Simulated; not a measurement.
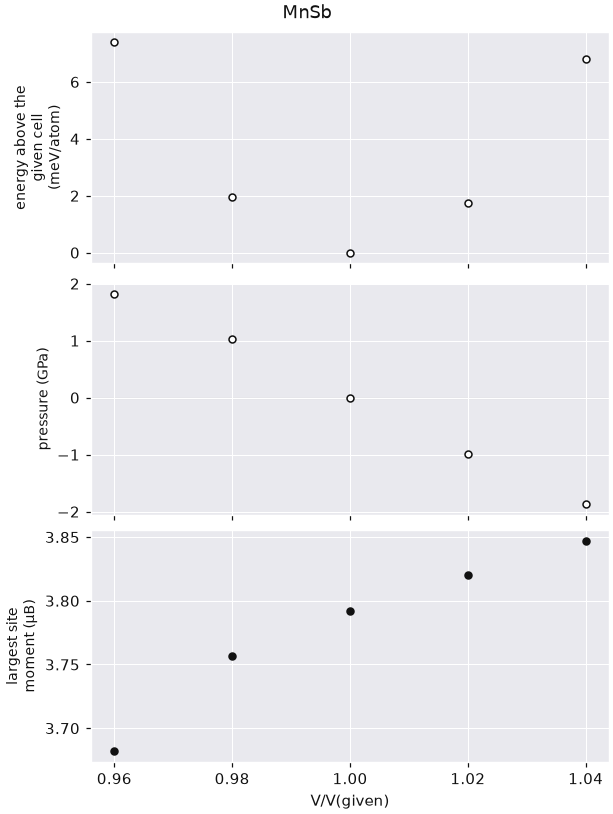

How it was computed, with an electronic-structure code: plane-wave density functional theory, PAW datasets, Gaussian smearing 0.05 eV: equation of state, the given cell scaled in volume with shape and atoms relaxed at each volume (as far as symmetry leaves them free). Level: PBEsol, collinear spin. The state reached is ferromagnetic.

- PAW set: soft_2
- wave cutoff: 420 eV
- k mesh: 10×10×10

Cell as given: a = 4.293 Å, b = 4.293 Å, c = 4.293 Å, α = 60.00°, β = 60.00°, γ = 60.00°; 2 atoms.

Caption: Energy above the given cell, pressure and largest site moment against V/V(given) for MnSb, space group F-43m (No. 216) (cell built by us, not taken from a database).

V(given) is 27.98 Å³/atom.

The energy above the given cell is 7.39 meV/atom at V/V(given) 0.96 and 6.79 meV/atom at 1.04; the lowest computed point is at V/V(given) 1.00 (0.00 meV/atom), and no other minimum shows. The pressure falls from 1.819 GPa at V/V(given) 0.96 to −1.869 GPa at 1.04, and changes sign near 1.00. The largest site moment rises from 3.682 μB at V/V(given) 0.96 to 3.847 μB at 1.04. The solid is metallic at every point.

Keep in mind: no fit given, since scatter or the place of the minimum failed its tests.

Cost: 5 of the runs behind this (inputs of 2 atoms) needed 8.6 to 24 s of wall time each (median 8.7 s), on 4 threads (processor not recorded). Launch command: `dft run input.yaml --threads 4 --pin off --max-ram 4096MiB --backend cpu --events-out ev --progress --plain --runs-dir out`. The program was a development build.
